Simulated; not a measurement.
# Single-point calculation, with input and output: Ba8LiTi7O24 (part 2 of 2)

Continued. System: Ba8LiTi7O24 (defect cell, 40 atoms in the cell). Method: DFT, r2SCAN, PAW, plane waves; cutoff 500 eV, 1×1×1 k-mesh, Fermi–Dirac smearing of 0.01 eV.

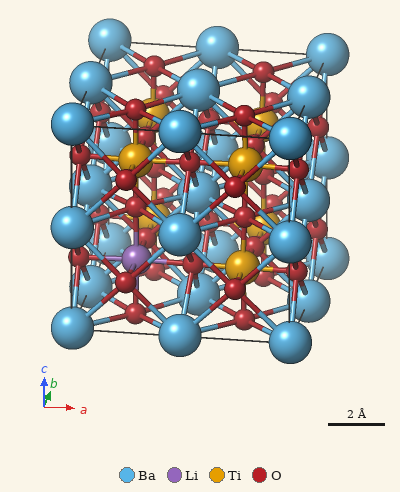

*The structure as given in the input (ball-and-stick view of the cell of the calculation, seen at an oblique angle).*

Log, continued:
```
SCF iter   1: F=—  HF=-79153.662516 eV  |F-HF|=—  |Δ(HF+E_count)|=         —  Δρ=3.09e-2 (↑2.85e-2 ↓3.09e-2)  dr2=1.98e1  dr2_τ=4.23e-1  dr2_m=6.70e-2  M=1.000 μB ∫|m|=1.097 μB  β_m=1.00  ethr=3.10e-3  ⟨swp⟩=5.0  Hψ=1559  notcnv=0  defer=34
Mixer restart at iter 1: flushing history
preconditioner: auto → Kerker (q_TF=auto, 2.520 Å⁻¹)  [metal: Δε(μ)=0.001 eV  Ē_g=12.548 eV  σ=0.010 eV  W_gap=0.03  n_scr=146 (ndim 8)  ℏωp=25.5 eV  f_vac=0.000  D(μ)=49.97/eV (n_scr^D=618)]
spin=Collinear: Kerker preconditioning applied to the charge; magnetization (m = ρ↑ − ρ↓) channel mixes plain (no charge-response kernel on spin).
SCF iter   2: F=—  HF=-79154.633374 eV  |F-HF|=—  |Δ(HF+E_count)|=   9.71e-1  Δρ=2.03e-2 (↑1.86e-2 ↓2.03e-2)  dr2=8.88e0  dr2_τ=6.94e-2  dr2_m=3.33e-2  M=1.246 μB ∫|m|=1.400 μB  β_m=0.61  ethr=3.10e-3  ⟨swp⟩=3.5  Hψ=691  notcnv=0  defer=68  κ⁻¹=1.0e0(r=1)
preconditioner: auto → Resta (q_TF=auto, 2.520 Å⁻¹)  ε∞=5.2  [insulator: Δε(μ)=0.426 eV  Ē_g=12.395 eV  σ=0.010 eV  W_gap=0.53  n_scr=146 (ndim 8)  ℏωp=25.5 eV  f_vac=0.000  D(μ)=59.83/eV (n_scr^D=846)  ε∞_Penn≈5.2]
spin=Collinear: Resta preconditioning applied to the charge; magnetization (m = ρ↑ − ρ↓) channel mixes plain (no charge-response kernel on spin).
SCF iter   3: F=—  HF=-79157.332590 eV  |F-HF|=—  |Δ(HF+E_count)|=    2.70e0  Δρ=1.43e-2 (↑1.40e-2 ↓1.43e-2)  dr2=2.62e0  dr2_τ=4.97e-2  dr2_m=2.79e-1  M=2.994 μB ∫|m|=3.104 μB  β_m=0.30  ethr=2.86e-3  ⟨swp⟩=3.0  Hψ=552  notcnv=0  defer=68  κ⁻¹=7.9e-2(r=2)
SCF iter   4: F=—  HF=-79159.280490 eV  |F-HF|=—  |Δ(HF+E_count)|=    1.95e0  Δρ=1.01e-2 (↑9.50e-3 ↓1.01e-2)  dr2=1.36e0  dr2_τ=1.32e-2  dr2_m=1.57e-1  M=3.000 μB ∫|m|=3.235 μB  β_m=1.00  ethr=8.41e-4  ⟨swp⟩=2.0  Hψ=468  notcnv=0  defer=68  κ⁻¹=3.8e-2(r=3)
SCF iter   5: F=—  HF=-79160.845366 eV  |F-HF|=—  |Δ(HF+E_count)|=    1.56e0  Δρ=5.20e-3 (↑3.20e-3 ↓5.20e-3)  dr2=4.08e-1  dr2_τ=4.15e-3  dr2_m=2.11e-2  M=3.000 μB ∫|m|=3.646 μB  β_m=1.00  ethr=4.37e-4  ⟨swp⟩=3.0  Hψ=655  notcnv=0  defer=68  κ⁻¹=8.8e-3(r=4)
SCF iter   6: F=—  HF=-79160.878377 eV  |F-HF|=—  |Δ(HF+E_count)|=   3.30e-2  Δρ=3.14e-3 (↑2.89e-3 ↓3.14e-3)  dr2=1.92e-1  dr2_τ=1.54e-3  dr2_m=2.41e-3  M=3.000 μB ∫|m|=3.726 μB  β_m=1.00  ethr=1.31e-4  ⟨swp⟩=2.0  Hψ=682  notcnv=0  defer=68  κ⁻¹=5.8e-3(r=5)
SCF iter   7: F=—  HF=-79160.862650 eV  |F-HF|=—  |Δ(HF+E_count)|=         —  Δρ=1.82e-3 (↑1.75e-3 ↓1.82e-3)  dr2=5.26e-2  dr2_τ=7.06e-4  dr2_m=1.08e-3  M=3.000 μB ∫|m|=3.799 μB  β_m=1.00  ethr=6.17e-5  ⟨swp⟩=2.0  Hψ=594  notcnv=0  defer=68
Mixer restart at iter 7: flushing history
SCF iter   8: F=—  HF=-79160.862638 eV  |F-HF|=—  |Δ(HF+E_count)|=   1.27e-5  Δρ=1.31e-3 (↑1.22e-3 ↓1.31e-3)  dr2=2.67e-2  dr2_τ=3.17e-4  dr2_m=2.97e-4  M=3.000 μB ∫|m|=3.808 μB  β_m=1.00  ethr=1.69e-5  ⟨swp⟩=2.0  Hψ=408  notcnv=0  defer=68  κ⁻¹=1.0e0(r=1)
SCF iter   9: F=—  HF=-79160.868284 eV  |F-HF|=—  |Δ(HF+E_count)|=   5.65e-3  Δρ=6.95e-4 (↑4.93e-4 ↓6.95e-4)  dr2=5.57e-3  dr2_τ=7.51e-5  dr2_m=1.39e-4  M=3.000 μB ∫|m|=3.810 μB  β_m=1.00  ethr=8.59e-6  ⟨swp⟩=2.0  Hψ=586  notcnv=0  defer=68  κ⁻¹=4.2e-2(r=2)
SCF iter  10: F=—  HF=-79160.872581 eV  |F-HF|=—  |Δ(HF+E_count)|=   4.30e-3  Δρ=3.80e-4 (↑2.87e-4 ↓3.80e-4)  dr2=1.87e-3  dr2_τ=2.00e-5  dr2_m=3.08e-5  M=3.000 μB ∫|m|=3.804 μB  β_m=1.00  ethr=1.79e-6  ⟨swp⟩=2.0  Hψ=598  notcnv=0  defer=68  κ⁻¹=1.5e-2(r=3)
SCF iter  11: F=—  HF=-79160.873843 eV  |F-HF|=—  |Δ(HF+E_count)|=   1.26e-3  Δρ=1.88e-4 (↑1.69e-4 ↓1.88e-4)  dr2=4.45e-4  dr2_τ=6.52e-6  dr2_m=6.84e-6  M=3.000 μB ∫|m|=3.802 μB  β_m=1.00  ethr=6.02e-7  ⟨swp⟩=2.0  Hψ=589  notcnv=0  defer=68  κ⁻¹=4.2e-3(r=4)
SCF iter  12: F=—  HF=-79160.874003 eV  |F-HF|=—  |Δ(HF+E_count)|=   1.60e-4  Δρ=9.29e-5 (↑7.04e-5 ↓9.29e-5)  dr2=8.36e-5  dr2_τ=1.54e-6  dr2_m=2.27e-6  M=3.000 μB ∫|m|=3.803 μB  β_m=1.00  ethr=1.43e-7  ⟨swp⟩=2.0  Hψ=614  notcnv=0  defer=68  κ⁻¹=7.3e-4(r=5)
SCF iter  13: F=—  HF=-79160.874041 eV  |F-HF|=—  |Δ(HF+E_count)|=   3.75e-5  Δρ=5.08e-5 (↑4.46e-5 ↓5.08e-5)  dr2=3.56e-5  dr2_τ=4.36e-7  dr2_m=3.64e-7  M=3.000 μB ∫|m|=3.803 μB  β_m=1.00  ethr=2.69e-8  ⟨swp⟩=2.0  Hψ=598  notcnv=0  defer=68  κ⁻¹=1.9e-4(r=6)
SCF iter  14: F=—  HF=-79160.874052 eV  |F-HF|=—  |Δ(HF+E_count)|=   1.15e-5  Δρ=2.32e-5 (↑2.00e-5 ↓2.32e-5)  dr2=5.89e-6  dr2_τ=9.29e-8  dr2_m=1.24e-7  M=3.000 μB ∫|m|=3.804 μB  β_m=1.00  ethr=1.14e-8  ⟨swp⟩=2.0  Hψ=596  notcnv=0  defer=68  κ⁻¹=3.0e-5(r=7)
SCF iter  15: F=—  HF=-79160.874053 eV  |F-HF|=—  |Δ(HF+E_count)|=   7.50e-7  Δρ=1.21e-5 (↑9.37e-6 ↓1.21e-5)  dr2=1.32e-6  dr2_τ=2.74e-8  dr2_m=3.16e-8  M=3.000 μB ∫|m|=3.804 μB  β_m=1.00  ethr=1.90e-9  ⟨swp⟩=2.0  Hψ=605  notcnv=0  defer=68  κ⁻¹=1.2e-5(r=8)
SCF iter  16: F=—  HF=-79160.874054 eV  |F-HF|=—  |Δ(HF+E_count)|=   1.06e-6  Δρ=4.97e-6 (↑3.92e-6 ↓4.97e-6)  dr2=3.13e-7  dr2_τ=4.17e-9  dr2_m=9.11e-9  M=3.000 μB ∫|m|=3.804 μB  β_m=1.00  ethr=4.23e-10  ⟨swp⟩=2.0  Hψ=607  notcnv=0  defer=68  κ⁻¹=5.2e-6(r=8)
SCF iter  17: F=—  HF=-79160.874054 eV  |F-HF|=—  |Δ(HF+E_count)|=   2.67e-7  Δρ=2.64e-6 (↑1.91e-6 ↓2.64e-6)  dr2=8.23e-8  dr2_τ=1.03e-9  dr2_m=2.42e-9  M=3.000 μB ∫|m|=3.804 μB  β_m=1.00  ethr=1.01e-10  ⟨swp⟩=2.0  Hψ=615  notcnv=0  defer=68  κ⁻¹=5.1e-6(r=8)
SCF iter  18: F=-79160.874055 eV  HF=-79160.874055 eV  |F-HF|=2.96e-8  |Δ(HF+E_count)|=   8.13e-8  Δρ=2.19e-6 (↑1.04e-6 ↓2.19e-6)  dr2=5.00e-8  dr2_τ=6.43e-10  dr2_m=3.30e-9  M=3.000 μB ∫|m|=3.804 μB  ethr=2.65e-11  ⟨swp⟩=10.5  Hψ=2157  notcnv=0
SCF 1 converged in 18 iterations: F = -79160.874055 eV  dr2 = 5.00e-8
  greatest PAW one-centre occupation: 1.000 electrons in one spin orbital (limit 2), on the Ti atom at site 9 (counted from 0), in its partial waves of l = 1
this state was not tested for a lower state beside it, because the mixer in use, unlike msr1, does not test its closes by its own steps (another_mixer; see scf.mixing.algorithm and scf.lower_state_search)
NSCF: frozen V_eff on 1 k-points
SCF converged after 18 iterations
Magnetization: 3.0000 μB (157.0000 up, 154.0000 down)
Absolute magnetization: 3.8054 μB (∫|ρ↑−ρ↓|, with the PAW one-centre terms)
Spin contamination: 0.0323 ħ² per cell (⟨S²⟩ above its minimum at these occupations)
Per-site moments (μB) at R_I (Å): [(-0.0013875784675278257, 1.141695521864333), (-0.00027794303180356456, 1.1448127222670044), (-0.00037161932543902616, 1.1435779292032855), (-0.0016000560617764072, 1.1455660503293283), (-0.00026078086019594394, 1.143885821244194), (-0.001575013754018477, 1.142640514472809), (-0.001567621725332259, 1.1461852551457046), (-0.0015315137552197628, 1.1384779053228267),
Free energy (F): -79160.874055 eV
Harris-Foulkes:  -79160.874055 eV  (|F-HF|=2.96e-8)
Internal energy: -79160.874024 eV  (E = F + TS)
E sigma→0 (E₀):  -79160.874039 eV
Entropy (-TS):   -0.000030 eV (-0.001 meV/atom)
Fermi energy:    9.797198 eV
--- Per-component energies (eV) ---
  E_band       = -1268.806036
  E_kinetic    = 7559.035241
  E_local      = -16238.533816  (includes V_loc(G=0)·N_el)
  E_nonlocal   = 1566.605480
  E_hartree    = 6343.816111
  E_xc         = -3721.452042
  E_vxc        = -4718.916159  (∫ρ·V_xc dr)
  E_paw        = -53250.427134  (= ΣΔE_a)
  E_vpaw       = -2411.101591  (= ΣTr[D̂ρ^β])
  E_aug_tail   = 0.025448  (compensation charges beyond the density's cutoff)
  E_vtau       = 286.444259  (kinetic-family band-sum trace: ∫τ·v_τ [+ j·A + Jᵃ·Aᵃ] dr)
  E_ewald      = -21417.965857
  E_core_change = -1.977455  (= ΣΔE_core)
  E_smearing   = -0.000030  (= −TS)
  E_closure    = 0.000000  (closes the sum)
  Σ components = -79160.874055   (vs F -79160.874055, Δ=0.00e0)
--- Forces (eV/Å), atoms counted from 1 ---
  atom   1  Ba    -0.04601924    -0.05437906    -0.06259848
  atom   2  Ba    -0.01870589    -0.02713901     0.04570017
  atom   3  Ba    -0.02259759     0.03611100    -0.03286059
  atom   4  Ba     0.01078319     0.01667431     0.02767270
  atom   5  Ba     0.04168928    -0.02361726    -0.02248963
  atom   6  Ba     0.03781917     0.00850575     0.03149839
  atom   7  Ba     0.02364305     0.01139422     0.01980331
  atom   8  Ba     0.01687233     0.00423388     0.00187264
  atom   9  Li     0.02867395     0.03650804     0.02561725
  atom  10  Ti    -0.08754406    -0.08518351    -0.27294467
  atom  11  Ti    -0.06975846    -0.28111683    -0.08273420
  atom  12  Ti    -0.00685730     0.07353963     0.06042910
  atom  13  Ti    -0.28289296    -0.05867357    -0.07847955
  atom  14  Ti     0.05429596     0.03744091     0.05776311
  atom  15  Ti     0.07058850     0.08276660     0.01631139
  atom  16  Ti    -0.02623644    -0.02051043    -0.04169758
  atom  17  O      0.01591223     0.01487734     0.13195747
  atom  18  O     -0.00340782     0.00688479     0.10581273
  atom  19  O     -0.00742625     0.01245438     0.00908457
  atom  20  O      0.00289997     0.01434165    -0.03164874
  atom  21  O      0.01343729     0.00259848     0.00976816
  atom  22  O      0.01160609     0.01235948    -0.04757086
  atom  23  O     -0.00935200    -0.00347877     0.07074865
  atom  24  O     -0.01601428    -0.00286401    -0.01366243
  atom  25  O      0.13536609     0.01149819     0.02184413
  atom  26  O      0.01306207     0.00896492     0.00942755
  atom  27  O     -0.01242372     0.00594745    -0.00598051
  atom  28  O      0.06309651    -0.00019444    -0.00473271
  atom  29  O      0.10035724     0.00321028     0.00112823
  atom  30  O     -0.04043492     0.01711803     0.01162008
  atom  31  O     -0.01945858     0.01263476     0.00356940
  atom  32  O     -0.01323392     0.00244552    -0.01342863
  atom  33  O      0.01028030     0.13866696     0.01479421
  atom  34  O     -0.00237129     0.00119862     0.00771365
  atom  35  O      0.00282663     0.09377900     0.00594301
  atom  36  O      0.01207258    -0.02483595     0.02006449
  atom  37  O      0.00489334    -0.01932151    -0.00197465
  atom  38  O     -0.00308898     0.00872718    -0.00164174
  atom  39  O      0.01937836    -0.01954274     0.00659953
  atom  40  O     -0.00220138    -0.05392469    -0.00207680
  max |Σ_I F_I| component: 4.71e-4 eV/Å
--- Band table (eV) ---
  k-point 0 ↑: bands = ["-48.7542", "-48.7453", "-48.7402", "-48.6808", "-48.4536", "-48.4485", "-48.4481", "-33.7027", "-23.9745", "-23.9690", "-23.9664", "-23.9654", "-23.9619", "-23.9611", "-23.9590", "-23.9588", "-23.9475", "-23.8835", "-23.8803", "-23.8737", "-23.7265", "-23.7229", "-23.7224", "-23.6906", "-23.6870", "-23.6868", "-23.6863", "-23.6837", "-23.6834", "-15.3520", "-15.2569", "-15.2548", "-15.2518", "-15.1839", "-15.1825", "-15.1813", "-15.1233", "-8.3711", "-8.3652", "-8.2834",
      "-8.1287", "-8.0457", "-8.0417", "-7.8106", "-7.7210", "-7.7202", "-7.7042", "-7.5511", "-7.5388", "-7.5340", "-7.4748", "-7.4163", "-7.4144", "-7.3453", "-7.3293", "-7.2648", "-7.1627", "-7.1572", "-7.1364", "-7.0458", "-7.0409", "-0.7596", "-0.7595", "-0.4477", "-0.3710", "-0.3326", "-0.3318", "-0.2891", "-0.2884", "-0.2112", "-0.1954", "-0.1854", "-0.1807", "-0.1344", "-0.1336", "-0.0635", "-0.0617", "-0.0292", "0.0875", "0.0919",
      "0.0951", "0.1615", "0.1869", "0.1889", "0.2219", "5.5913", "5.6437", "5.6476", "5.7776", "5.8703", "5.8738", "5.9640", "5.9889", "6.1139", "6.1170", "6.1673", "6.1861", "6.1890", "6.6092", "6.6100", "6.7432", "6.7444", "6.7569", "6.8356", "6.8944", "6.9470", "6.9588", "6.9623", "7.0348", "7.0688", "7.0706", "7.1867", "7.2090", "7.2105", "7.2479", "7.2733", "7.3848", "7.3861", "7.4259", "7.5161",
      "7.5270", "7.5522", "7.6263", "7.6290", "7.9890", "8.0016", "8.0056", "8.0774", "8.0837", "8.2979", "8.3006", "8.4048", "8.4373", "8.5117", "8.5765", "8.5823", "8.6842", "8.7243", "8.7270", "8.7553", "8.8042", "8.8207", "8.8574", "8.9123", "8.9435", "8.9767", "8.9840", "9.0151", "9.0302", "9.1818", "9.1946", "9.3299", "9.4251", "9.4286", "9.5209", "9.5247", "9.5777", "12.8240", "12.8655", "12.8726",
      "13.2931", "13.3268", "13.3433", "13.8268", "13.8399", "13.8561", "13.8859", "13.8906", "13.8984", "14.1946", "14.2005", "14.2127", "14.2435", "14.2461", "14.2555", "14.4038", "14.4110", "14.4172", "15.1296", "15.1741", "15.1770", "15.5976", "15.6139", "16.0288", "16.4208", "16.4212", "16.5039", "16.5106", "17.1512", "17.6029", "17.6170", "17.6217", "17.6629", "17.6659", "17.8040", "17.8179", "17.8222"]
  k-point 0 ↓: bands = ["-48.7855", "-48.7757", "-48.7691", "-48.6859", "-48.5212", "-48.5164", "-48.5163", "-33.7088", "-24.0091", "-24.0014", "-24.0010", "-23.9975", "-23.9934", "-23.9913", "-23.9907", "-23.9807", "-23.9642", "-23.8896", "-23.8861", "-23.8796", "-23.8069", "-23.8037", "-23.8033", "-23.7489", "-23.7463", "-23.7458", "-23.7453", "-23.7430", "-23.7426", "-15.3487", "-15.2559", "-15.2538", "-15.2513", "-15.1844", "-15.1829", "-15.1821", "-15.1243", "-8.1216", "-8.1180", "-8.0243",
      "-7.8743", "-7.7715", "-7.7692", "-7.4427", "-7.4070", "-7.3508", "-7.3437", "-7.3361", "-7.2865", "-7.2750", "-7.2541", "-7.2296", "-7.2280", "-7.1448", "-7.1376", "-7.1143", "-7.0043", "-7.0010", "-6.7818", "-6.5656", "-6.5633", "-0.7415", "-0.7413", "-0.4352", "-0.3499", "-0.3130", "-0.3123", "-0.2740", "-0.2732", "-0.1968", "-0.1868", "-0.1708", "-0.1673", "-0.1285", "-0.1280", "-0.0511", "-0.0497", "-0.0144", "0.0958", "0.0989",
      "0.1022", "0.1701", "0.1979", "0.1998", "0.2355", "5.6801", "5.7257", "5.7302", "5.8701", "5.9400", "5.9413", "6.0573", "6.1334", "6.1365", "6.2518", "6.3625", "6.3696", "6.5136", "6.8361", "6.8395", "6.9161", "6.9942", "7.0433", "7.0462", "7.0887", "7.0939", "7.1275", "7.1433", "7.2357", "7.2386", "7.2851", "7.2989", "7.3014", "7.3739", "7.3759", "7.4230", "7.5209", "7.5263", "7.6082", "7.6724",
      "7.7544", "7.7557", "7.9290", "7.9321", "8.1818", "8.1869", "8.4276", "8.4328", "8.5152", "8.5879", "8.6367", "8.6415", "8.6797", "8.7993", "8.8090", "8.8626", "8.8938", "8.9616", "8.9708", "9.0157", "9.0648", "9.1189", "9.1230", "9.2133", "9.2350", "9.2623", "9.2839", "9.3237", "9.3415", "9.5389", "9.5459", "9.6431", "9.6988", "9.7046", "9.8853", "10.0382", "10.0457", "12.8057", "12.8483", "12.8552",
      "13.2967", "13.3473", "13.3621", "13.8191", "13.8330", "13.8506", "13.8746", "13.8802", "13.8876", "14.2102", "14.2157", "14.2487", "14.2535", "14.2620", "14.2630", "14.4102", "14.4174", "14.4226", "15.1255", "15.1649", "15.1678", "15.6068", "15.6227", "16.0262", "16.4445", "16.4449", "16.5180", "16.5245", "17.1789", "17.6673", "17.6786", "17.6834", "17.7092", "17.7128", "17.8289", "17.8528", "17.8574"]
--- Löwdin populations: 40 sites ---
  site symbol       q [e]    m [muB]
     0     Ba      8.2069    -0.0028
     1     Ba      8.2054    -0.0007
     2     Ba      8.2054    -0.0008
     3     Ba      8.2060    -0.0017
     4     Ba      8.2054    -0.0007
     5     Ba      8.2055    -0.0017
     6     Ba      8.2060    -0.0017
     7     Ba      8.2041    -0.0013
     8     Li      2.3396    -0.0101
     9     Ti     10.7362    -0.0792
    10     Ti     10.7352    -0.0787
    11     Ti     10.7083    -0.0353
    12     Ti     10.7360    -0.0789
    13     Ti     10.7077    -0.0336
    14     Ti     10.7079    -0.0362
    15     Ti     10.6987    -0.0057
    16      O      6.8567     0.5350
    17      O      6.8868     0.1399
    18      O      6.8974     0.0519
    19      O      6.8829     0.1817
    20      O      6.8957     0.0482
    21      O      6.8826     0.1801
    22      O      6.8917     0.0047
    23      O      6.9030     0.0137
    24      O      6.8576     0.5330
    25      O      6.8952     0.0481
    26      O      6.8977     0.0527
    27      O      6.8932     0.0049
    28      O      6.8864     0.1401
    29      O      6.8825     0.1801
    30      O      6.8821     0.1833
    31      O      6.9040     0.0137
    32      O      6.8590     0.5256
    33      O      6.8965     0.0517
    34      O      6.8872     0.1435
    35      O      6.8827     0.1824
    36      O      6.8971     0.0524
    37      O      6.9026     0.0059
    38      O      6.8822     0.1847
    39      O      6.9067     0.0130
  spilling = 0.008605 (of n_electrons = 311.000000)
```

Results in brief:

- outcome: converged
- electrons treated: 311
- free energy: −79160.8741 eV
- Fermi energy: 9.797 eV
- net moment of the cell: 3.00 μB
- largest force (length of the vector): 0.301 eV/Å
- hardware: 8 threads of AMD EPYC, 14 GiB of memory available, shared host
- wall time: 18 s (CPU time 2.2 min)
- peak memory: 2.5 GiB

The program warns: no lower state was ruled out. The k-point mesh may be coarse for a cell of this size, so the results may not be converged.
